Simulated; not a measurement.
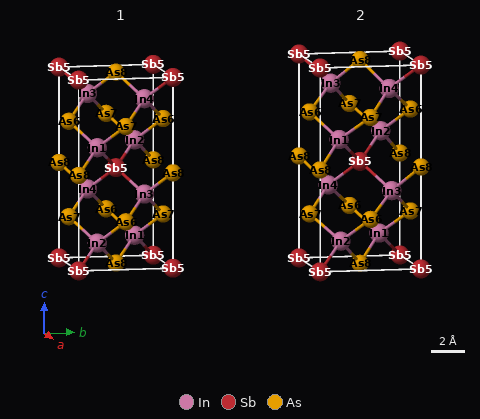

Two geometries of crystalline In$_{4}$SbAs$_{3}$ (a generated structure, set up in I-42m) (coarse preliminary run), drawn at one scale. One is the start of a relaxation, the other its converged end. A ball-and-stick model of the conventional cell (2 times the calculation's cell), seen slightly off an axis. Lengths and directions refer to the drawn axes.

Theory: DFT PBE, scalar-relativistic, plane waves, PAW. (plane-wave cutoff 420 eV; k-point mesh 4 × 4 × 4; occupations gaussian; smearing width 0.1 eV; no spin polarisation; cell and atoms relaxed; force threshold 0.04 eV/Å; at most 70 steps)

Which geometry has the lower energy?

Structure 2 is the relaxed one. The largest moves relative to the cell, 0.11 Å, are those of In1, In2, In3 and In4. In3 goes along [3 3 −1]. Sb and As stay in place. Cell: a = b 5.884 → 6.298 Å (+7.0 %), c 11.768 → 12.574 Å (+6.8 %). Volume +22.4 %. Some distances before and after: In1–Sb5 2.548 → 2.832 Å, In1–As6 2.548 → 2.698 Å, In1–As8 2.548 → 2.679 Å. Bond angles that change, for instance: In1–As8–In2 109.5° → 105.5°, Sb5–In3–As6 109.5° → 107.1°, As6–In3–As8 109.5° → 111.7°. The space group stays I-42m (No. 121). Over 3 accepted moves (4 points after the start) the energy falls by 2.121 eV per cell of the calculation. Largest force component: 0.97 eV/Å at the start, 0.011 eV/Å at the end. Pressure: 15.54 GPa at the start and 0.12 GPa at the end. The SCF was repeated once at an unchanged geometry on a basis and grid sized afresh for the cell, which shifted the energy by 11.4 meV per cell of the calculation at most. Cost: 94 s on 1 thread of Intel(R) Xeon(R) Processor @ 2.70GHz (shared host), peak memory 0.62 GiB.
